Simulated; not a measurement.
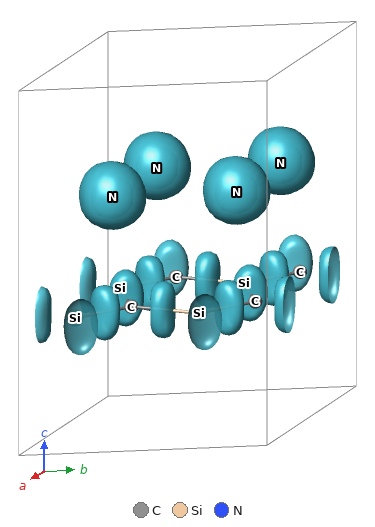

Figure. SiCN (slab). Isosurface of the electron localisation function at 0.85 (cyan), seen slightly off an axis. Only the valence region is drawn (cores and ρ < 0.01 e/Å³ removed). Sticks mark near contacts.

Spin-polarised.

All numbers below come from an electronic-structure code, DFT PBE+D3(BJ), scalar-relativistic, plane waves, PAW.

Core electrons are frozen (PAW), and the valence fields are smoothed inside the atomic spheres.

Identify the bonds, lone pairs and shells in this picture.

The ELF exceeds this value in three regions between bonded C–Si atoms (shared pairs) and one region wrapped around N (its valence shell), counted in one cell of 3 atoms. Counts are for one cell; the picture repeats the cell along the surface. Along the contacts the grid gives the following. Si–C (1.78 Å): the ELF peaks at about 0.95 between the atoms, as expected for localised, covalent bonding. C–N (2.93 Å): the ELF is about 0.10 at the midpoint: no shared electron pair shows on this line.

Which magnetic arrangement did the calculation end in?

A single local moment; site moments N: +2.7 μB in one cell of 3 atoms, with smaller moments on C (up to +0.05 μB).

The PBE+D3(BJ) single point behind this (3 atoms in its input) needed 15 s of wall time on one thread of Arm Neoverse V2, with a peak memory of 0.44 GiB. Command: `dft run input.yaml --threads 1 --pin off --max-ram 3072MiB --backend cpu --events-out ev --progress --plain --runs-dir out`. The host was shared, and the program was a development build.
